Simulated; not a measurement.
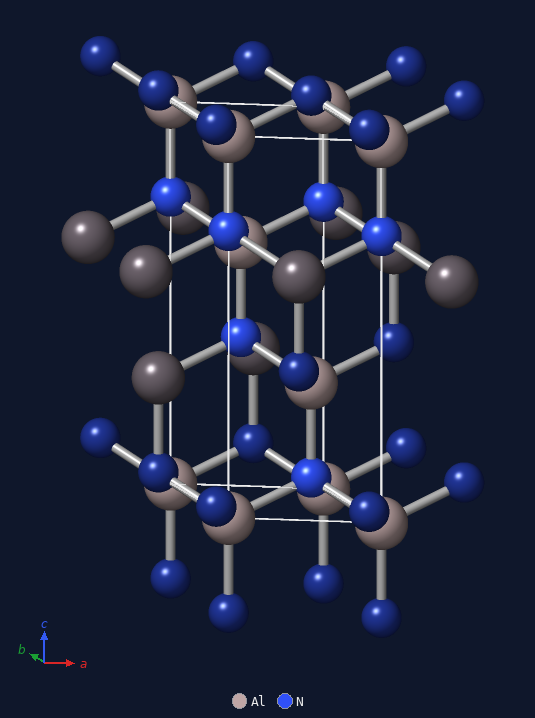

We look at a ball-and-stick model of the crystal slightly off an axis. The conventional unit cell is outlined; an atom on or near a face, edge or corner is repeated at each equivalent position. Bonds that leave the box are completed with the atoms at their other ends, in fainter colours.

AlN, space group R3m (No. 160), a = 3.090 Å, b = 3.090 Å, c = 7.871 Å, α = 90.00°, β = 90.00°, γ = 120.00°. Its origin is a structure type filled with these elements by a generator (whether the compound takes this form wasn't checked). The cell was then strained or its atoms displaced on purpose. It was the input of a calculation with the program.

This one geometry was computed with an electronic-structure code (DFT, plane waves, PAW) at three levels of theory: HSE06, PBE and r2SCAN. It was relaxed with r2SCAN and then strained.

Which level gives the highest pressure at this volume, and what does that say about its equilibrium volume?

Highest: PBE (-2.9 GPa), which points to the largest equilibrium volume. Lowest, with the smallest volume: HSE06 (-8.2 GPa). Levels within 0.5 GPa of each other can't be told apart.

How does the band gap change with the level of theory?

PBE: a gap of 3.18 eV, indirect; r2SCAN: a gap of 3.78 eV, indirect; HSE06: a gap of 4.39 eV, indirect.

Collect the results in a table.

| level | cutoff (eV) | k-mesh of the run's cell | gap (eV) | pressure (GPa) |
| --- | --- | --- | --- | --- |
| HSE06 | 420 | 8×8×8 | 4.39 | -8.2 |
| PBE | 420 | 10×10×10 | 3.18 | -2.9 |
| r2SCAN | 500 | 10×10×10 | 3.78 | -7.5 |

Gaps are taken on the k-mesh, the band path or extra points of each run.

Wall times with 2 atoms in the input: PBE single point, 1.6 s; r2SCAN single point, 3 s; HSE06 single point, 43 s. They ran on 2 threads (processor not recorded). Launch command: `dft run input.yaml --threads 2 --pin off --max-ram 2211MiB --backend cpu --events-out ev --progress --plain --runs-dir out`. Each time covers all that its run computed. The program was a development build.
